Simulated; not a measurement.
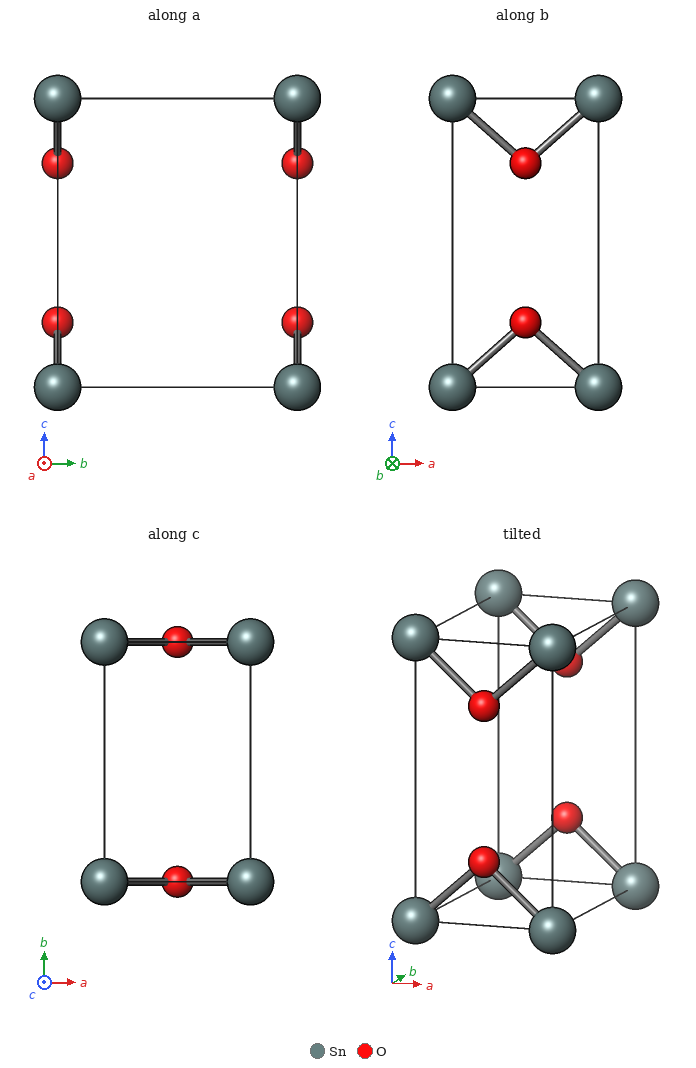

The crystal in a ball-and-stick representation, seen along the a axis, along the b axis, along the c axis and slightly off an axis. Atoms at the boundary of the conventional unit cell (the box) are drawn once for each face, edge or corner they touch.

Lattice parameters: a = 3.023 Å, b = 4.965 Å, c = 5.977 Å, α = 90.00°, β = 90.00°, γ = 90.00°.

### Express the structure as a table of Wyckoff sites, with free fractional coordinates to two decimals.

Space group Pmmm (No. 47).
```json
{"atom": "Sn", "site": "1a", "x": "0.00", "y": "0.00", "z": "0.00"}
{"atom": "O", "site": "2s", "x": "0.50", "y": "0.00", "z": "0.78"}
```

The structure was taken from a structure type filled with these elements by a generator (whether the compound takes this form wasn't checked). The structure drawn was relaxed with the program, DFT PBE+D3(BJ), scalar-relativistic, plane waves, PAW.

Time and hardware: the PBE+D3(BJ) cell relaxation behind this (3 atoms in its input) took 17 s of wall time on one thread of Arm Neoverse V2, with a peak memory of 0.49 GiB. The host was shared, and the program was a development build.
